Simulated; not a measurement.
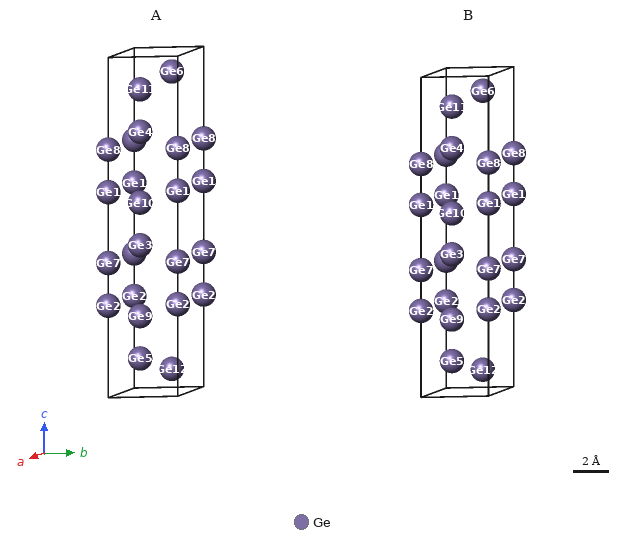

Two geometries of a crystal of Ge (a generated structure, set up in P-6m2) (coarse preliminary run), drawn at one scale. One is the start of a relaxation, the other its converged end. The picture is a spheres-only view of the cell of the calculation, seen slightly off an axis.

Theory: DFT PBE, scalar-relativistic, plane waves, PAW. Settings: plane-wave cutoff 420 eV; k-point mesh 6 × 6 × 1; occupations gaussian; smearing width 0.1 eV; no spin polarisation; cell and atoms relaxed; force threshold 0.04 eV/Å; at most 70 steps.

Which geometry has the lower energy?

Structure A is the relaxed one. The largest moves relative to the cell, 0.067 Å, are those of Ge4 and Ge9. Ge4 goes along +c. The drawn cell changes as follows: a = b 3.959 → 4.074 Å (+2.9 %), c 18.784 → 19.967 Å (+6.3 %); the volume changes by +12.6 %. Near-neighbour distances that change, for instance: Ge1–Ge8 2.397 → 2.502 Å, Ge6–Ge12 2.408 → 2.512 Å, Ge1–Ge10 2.394 → 2.494 Å, Ge2–Ge9 2.396 → 2.494 Å. Among the angles between lasting bonds that change: Ge8–Ge1–Ge10 107.3° → 109.4°, Ge10–Ge1–Ge10 111.6° → 109.5°. The space group stays P-6m2 (No. 187). After 4 accepted moves (5 points after the start) the energy has fallen by 78.5 meV per atom. The largest force component goes from 0.66 to 0.0049 eV/Å. Pressure: 9.17 GPa at the start and 0.06 GPa at the end. The SCF was repeated once at an unchanged geometry on a basis and grid sized afresh for the cell, which shifted the energy by 0.8 meV per atom at most. The run took 88 s on 1 thread of AMD EPYC 7B13 (Zen 3), with other jobs on the host, peak memory 0.63 GiB.
